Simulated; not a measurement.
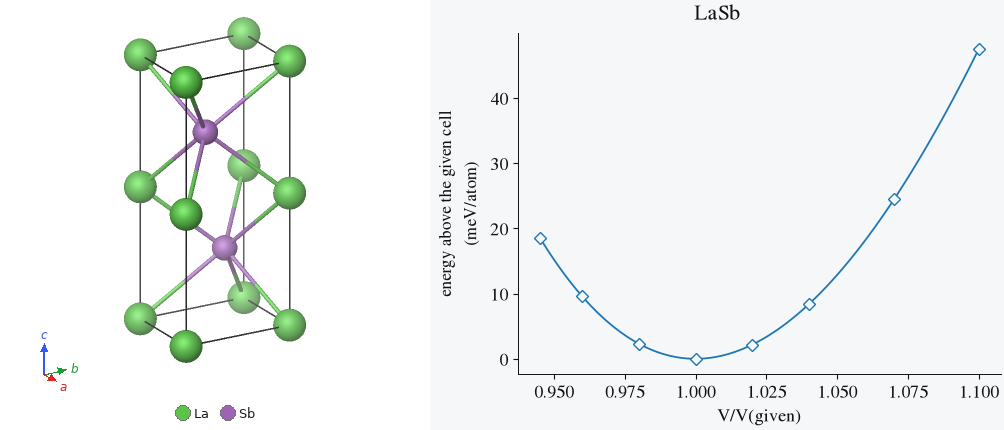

The plot gives the computed energy above the given cell against V/V(given) for LaSb, space group P6_3/mmc (No. 194) (cell built by us, not taken from a database). The conventional cell is drawn beside the plot.

Structure:
```
La Sb
1.0
     4.57249    0.00000    0.00000
    -2.28625    3.95989    0.00000
     0.00000    0.00000    8.03671
La Sb
2 2
Direct
  0.00000 0.00000 0.00000
  0.00000 0.00000 0.50000
  0.33333 0.66667 0.25000
  0.66667 0.33333 0.75000
```

How it was computed, with an electronic-structure code: plane-wave density functional theory, PAW datasets, Gaussian smearing 0.05 eV: equation of state, the given cell scaled in volume with shape and atoms relaxed at each volume (as far as symmetry leaves them free); third-order Birch-Murnaghan fit. Level: PBE, no spin polarisation.

```tsv
setting	value
PAW set	soft_2
wave cutoff	420 eV
k mesh	8×8×4
symmetry use	detected
```

V(given) is 36.38 Å³/atom.

This calculation gives: equilibrium volume 36.38 Å³/atom and bulk modulus 49.2 GPa.

Now La is replaced by Lu on all its sites, which gives LuSb in the same structure. The second calculation uses k mesh 8×8×6. What happens?

The equilibrium volume falls from 36.38 to 29.01 Å³/atom (−20 %) and the bulk modulus rises from 49.2 to 59.6 GPa (+21 %).

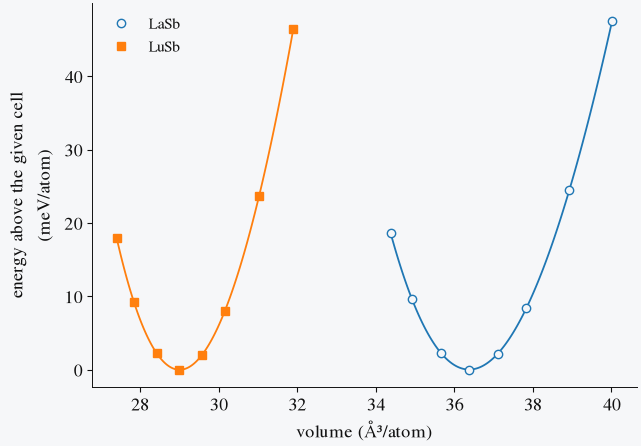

The two results together.

V0 and the bulk modulus come from third-order Birch–Murnaghan fits.

Wall time of the runs with 4 atoms in the input, where recorded: PBE fixed-volume relaxation (14 runs), 11 to 36 s each; PBE single point (2 runs), 37 to 50 s each. They ran on 2 threads of Arm Neoverse V2. Launch command: `dft run input.yaml --threads 2 --pin off --max-ram 2662MiB --backend cpu --events-out ev --progress --plain --runs-dir out`. This isn't a like-for-like benchmark. The hosts were shared with other jobs. The program was a development build.
